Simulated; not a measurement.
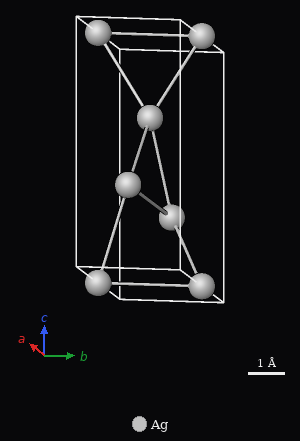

Phonons of crystalline Ag (a generated structure), space group P6₄22 (No. 181), at the zone centre. The picture is a ball-and-stick view of the cell of the calculation, seen from a free direction.

All numbers below come from an electronic-structure code, DFT PBE, scalar-relativistic, plane waves, PAW. Set-up: plane-wave cutoff 420 eV; k-point mesh 18 × 18 × 6; occupations fermi dirac; smearing width 0.15 eV; no spin polarisation.

The frequencies depend somewhat on the k-mesh and the smearing.

Q: List the optical modes.

A: The calculation's cell holds 3 atoms, so there are 6 optical modes, in 4 levels. The optical modes span B₁ + E₁ + B₂ + E₂. One level is unstable (imaginary frequency).

```csv
level,symmetry,frequency (cm⁻¹),activity
1,B₁,41i,silent
2,E₁,44,infrared- and Raman-active
3,B₂,74,silent
4,E₂,138,Raman-active
```

In this calculation the crystal has no gap, so free carriers would screen its infrared response.

The displacement patterns (one member of each degenerate set):

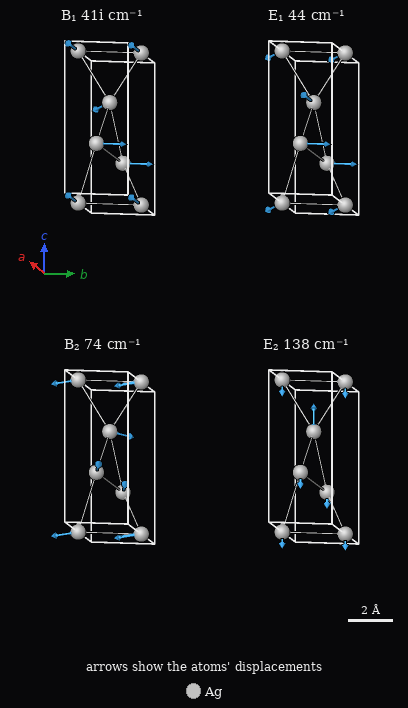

The PBE phonon run behind this needed 6.8 min on one thread of Arm Neoverse N1, with a peak memory of 1.8 GiB. The command was `dft run input.yaml --threads 1 --pin off --max-ram 2560MiB --backend cpu --events-out ev --progress --plain --runs-dir out`. The host was shared with other jobs. The program was a development build.
